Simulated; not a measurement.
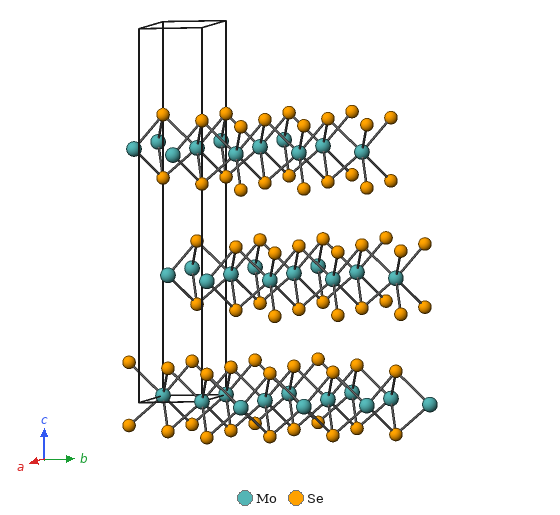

The compound is MoSe2 (space group R3m, No. 160), taken as the input geometry of an electronic-structure calculation (not necessarily at equilibrium); the starting structure was generated, so it need not be a known form of this composition.

Bonds are taken as Mo–Se below 2.8 Å; no other contact counts. Simplification: prune 0- and 1-connected atoms, fold 2-connected ones into links.

> What kind of net remains, and which atoms are its nodes?

A binodal (3,6)-connected, two-periodic (layers) net: Se is a 3-connected node; Mo is a 6-connected node, in the ratio 2:1.

> Which named net is it?

It is the net of the trigonal-prismatic layers of 2H-MoS2.

> How do the layers lie?

The layers lie parallel to (001).

> How many nodes does the smallest cycle have?

Four.

The simplified net, drawn on the atoms' positions. Nodes are coloured by element. One layer is drawn. Short stubs are edges that leave the cut-out.

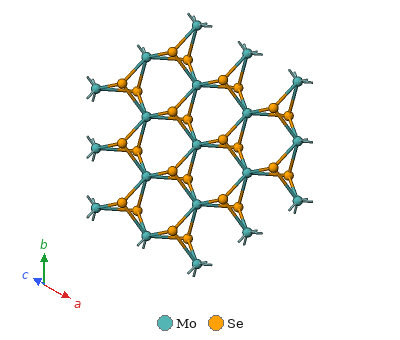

Cost: the PBEsol single point behind this (3 atoms in its input) took 2.9 s (wall time) on 4 threads (processor not recorded). Command: `dft run input.yaml --threads 4 --pin off --max-ram 3686MiB --backend cpu --events-out ev --progress --plain --runs-dir out`. The program was a development build.
